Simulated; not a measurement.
**FeSi₁₆: nudged elastic band (part 4 of 4)**

FeSi₁₆ (defect cell, 17 atoms in the cell); DFT r2SCAN, scalar-relativistic, plane waves, PAW, PAW set soft_1, spin-polarised; cutoff 500 eV, 2×2×2 k-mesh, Gaussian smearing of 0.05 eV, collinear spins. The run did not end well. One setting was made poor on purpose. It belongs to a series of runs on one base structure; here: band between the two ends.

Geometry of the input (Å; fractional positions):
```
0.0000  5.4300  5.4300
5.4300  0.0000  5.4300
5.4300  5.4300  0.0000
Si -0.0030  0.0019  0.0019
Si 0.1251  0.1248  0.1249
Si -0.0041  0.0021  0.4987
Si 0.1241  0.1242  0.6253
Si -0.0041  0.4986  0.0022
Si 0.1242  0.6252  0.1242
Si 0.0080  0.4964  0.4964
Si 0.1213  0.6257  0.6258
Si 0.4983  0.0007  0.0009
Si 0.6225  0.1252  0.1254
Si 0.5037  -0.0019  0.4995
Si 0.6215  0.1259  0.6278
Si 0.5037  0.4993  -0.0018
Si 0.6215  0.6277  0.1261
Si 0.5016  0.5001  0.5002
Si 0.6347  0.6222  0.6224
Fe 0.2568  0.7464  0.7464
```

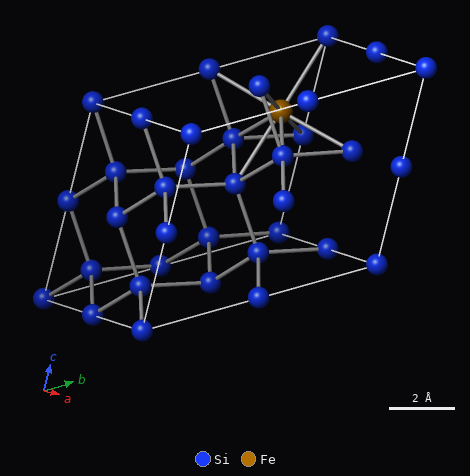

Figure 1. The structure as given in the input (ball-and-stick view of the cell of the calculation, seen slightly off an axis). An atom can appear more than once, as a periodic image.

**The last band as extended XYZ, continued**
```
17
Lattice="0.0000 5.4300 5.4300 5.4300 0.0000 5.4300 5.4300 5.4300 0.0000" Properties=species:S:1:pos:R:3:forces:R:3 image=1 energy=-14707.41279
Si    0.0156   -0.0024   -0.0145    0.0026  -0.0720   0.0415
Si    1.3607    1.3483    1.3483   -0.0218  -0.0564   0.0358
Si    2.7185    2.6577   -0.0118    0.0729  -0.0316  -0.0396
Si    4.1265    4.0538    1.3454   -0.0902  -0.1640  -0.0108
Si    2.7247   -0.0036    2.6902   -0.0412  -0.0732   0.0016
Si    4.0478    1.3335    4.0899   -0.1537  -0.1546   0.1647
Si    5.3824    2.7158    2.7469   -0.2198  -0.0770   0.2235
Si    6.8006    4.0415    4.0032    0.0137  -0.1455   0.0828
Si    0.0248    2.7344    2.6912    0.0247   0.0294  -0.0264
Si    1.3728    4.0743    4.0701   -0.0021  -0.0134   0.0489
Si    2.7065    5.4597    2.7595   -0.0953   0.0721  -0.1033
Si    4.1136    6.8114    4.0499    0.0882  -0.0422  -0.0973
Si    2.7100    2.7160    5.4312   -0.0566  -0.0101   0.0641
Si    4.0722    4.0688    6.7710   -0.0419  -0.0197   0.0096
Si    5.3986    5.4420    5.4424    0.0776   0.0760   0.0737
Si    6.7576    6.8853    6.8303   -0.1103   0.0404   0.1427
Fe    7.7399    5.0854    5.8264    0.5531   0.6417  -0.6113
17
Lattice="0.0000 5.4300 5.4300 5.4300 0.0000 5.4300 5.4300 5.4300 0.0000" Properties=species:S:1:pos:R:3:forces:R:3 image=2 energy=-14707.51964
Si    0.0180   -0.0035   -0.0085    0.0285   0.0091   0.0165
Si    1.3561    1.3379    1.3533    0.0179   0.0025   0.0050
Si    2.7052    2.6491   -0.0024    0.0205   0.0433  -0.0656
Si    4.1363    4.0869    1.3549   -0.0979  -0.0128   0.0161
Si    2.7159   -0.0035    2.6912   -0.0197   0.0109   0.0042
Si    4.0465    1.3325    4.0914   -0.0468  -0.0649   0.0664
Si    5.3909    2.7023    2.7410   -0.0863  -0.0782   0.0620
Si    6.7913    4.0705    3.9963   -0.0172  -0.0544   0.0757
Si    0.0254    2.7382    2.6893    0.0452   0.0621  -0.0710
Si    1.3648    4.0725    4.0818    0.0065   0.0027   0.0104
Si    2.7204    5.4491    2.7991   -0.0253   0.0530  -0.1070
Si    4.1070    6.8236    4.0609    0.0889   0.0634  -0.0774
Si    2.7084    2.7242    5.4285   -0.0087   0.0096   0.0030
Si    4.0550    4.0663    6.7802   -0.0269   0.0135   0.0043
Si    5.3620    5.4260    5.4324    0.1153   0.0271   0.0111
Si    6.7848    6.8698    6.8050    0.0029  -0.0970   0.0398
Fe    7.4630    4.7605    6.1146    0.0031   0.0100   0.0064
17
Lattice="0.0000 5.4300 5.4300 5.4300 0.0000 5.4300 5.4300 5.4300 0.0000" Properties=species:S:1:pos:R:3:forces:R:3 image=3 energy=-14707.49143
Si    0.0030   -0.0099   -0.0071    0.0150   0.0030  -0.0195
Si    1.3489    1.3423    1.3523    0.0543  -0.0022  -0.0873
Si    2.7012    2.6659   -0.0308   -0.0313   0.1347  -0.1310
Si    4.1024    4.0967    1.3716   -0.0986   0.0490   0.0716
Si    2.7134   -0.0045    2.7017    0.0259   0.0308  -0.0473
Si    4.0516    1.3372    4.0856   -0.0222  -0.0194   0.0232
Si    5.3928    2.6917    2.7294   -0.0699  -0.0833  -0.0474
Si    6.7808    4.0655    4.0087   -0.0603  -0.0240  -0.0254
Si    0.0250    2.7402    2.6887    0.1595   0.1598  -0.1709
Si    1.3667    4.0780    4.0724    0.0797   0.0883  -0.0042
Si    2.7553    5.4739    2.8104    0.1030   0.1062  -0.0029
Si    4.1136    6.8357    4.0738    0.2124   0.2285  -0.0580
Si    2.7024    2.7119    5.4279    0.0001   0.0358  -0.0227
Si    4.0574    4.0626    6.7789    0.0033   0.0549  -0.0830
Si    5.3721    5.4214    5.3940    0.1411  -0.0351  -0.1394
Si    6.7992    6.8256    6.8106    0.0607  -0.1230   0.0420
Fe    7.1440    4.4487    6.4804   -0.5728  -0.6040   0.7023
17
Lattice="0.0000 5.4300 5.4300 5.4300 0.0000 5.4300 5.4300 5.4300 0.0000" Properties=species:S:1:pos:R:3:forces:R:3 image=4 energy=-14708.02910
Si   -0.0115    0.0000   -0.0125    0.0011  -0.0004  -0.0003
Si    1.3525    1.3391    1.3512   -0.0012   0.0012   0.0003
Si    2.7066    2.7200   -0.0039   -0.0008   0.0001   0.0000
Si    4.0835    4.0881    1.3732   -0.0002   0.0018  -0.0003
Si    2.7154    0.0048    2.7144    0.0000  -0.0014  -0.0013
Si    4.0685    1.3516    4.0672   -0.0008  -0.0007   0.0007
Si    5.4172    2.6974    2.7104    0.0000  -0.0021   0.0005
Si    6.7782    4.0704    4.0424    0.0002   0.0015   0.0015
Si   -0.0026    2.7201    2.7053    0.0000   0.0007  -0.0008
Si    1.3744    4.0883    4.0825    0.0001   0.0001  -0.0001
Si    2.7541    5.4617    2.7530   -0.0018   0.0004  -0.0012
Si    4.0974    6.8288    4.0961    0.0010  -0.0019   0.0003
Si    2.7116    2.6972    5.4160   -0.0002  -0.0001   0.0006
Si    4.0435    4.0705    6.7770    0.0015  -0.0001  -0.0002
Si    5.4148    5.4239    5.4136   -0.0001   0.0002   0.0006
Si    6.7981    6.7881    6.7971    0.0015   0.0010  -0.0004
Fe    6.8062    4.1133    6.8048   -0.0004  -0.0002   0.0003
```

**Outcome**

- outcome: not converged
- highest image above the start (band not converged): 0.616 eV
- highest image above the end: 0.616 eV
- hardware: 4 threads of AMD EPYC (Zen 5), 16 GiB of memory available, shared host
- wall time: 14 min (CPU time 34 min)
- peak memory: 4.1 GiB

**Diagnosis**

The run did not converge: “did not converge after 59 iterations: dr2 = 1.18e-3 (threshold 1.00e-7), under the density mixer `broyden`, which `scf.mixing.algorithm: auto` chose by the deck's other keys (type `scf.mixing.algorithm: broyden` to keep it) …” Its last values aren't those of a finished run. A deliberately poor setting: soft spring.
